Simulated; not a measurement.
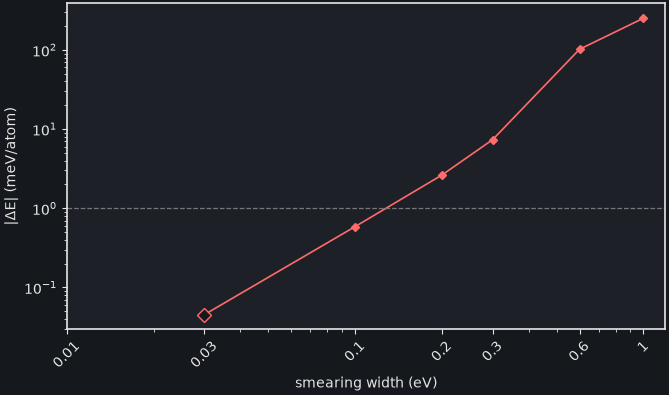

Convergence test: the smearing width is varied and all else is held.
The run: Ce (Fm-3m, 1 atom in the cell), by DFT, r2SCAN, plane waves (500 eV) with PAW, scalar-relativistic; 12×12×12 k-mesh, no spin polarisation, Methfessel–Paxton smearing.
ΔE is the free energy less its value at the smallest setting, 0.01 eV.
Dashed lines or grey bands mark the tolerance: 1 meV/atom.
On logarithmic panels, open markers lie below the reference value and filled ones above.

What is enough for the free energy to 1 meV/atom?

The free energy is within 1 meV/atom of the smallest setting's value from 0.1 eV down. It is off by 250 meV/atom at 1 eV, 7.4 meV/atom at 0.3 eV and 2.6 meV/atom at 0.2 eV.

Cost: 7 timed runs behind this took 2.9 to 3.5 s of wall time each (median 3 s), on 2 threads of AMD EPYC 7R43 (Zen 3). The hosts were shared with other jobs. The program was a development build.
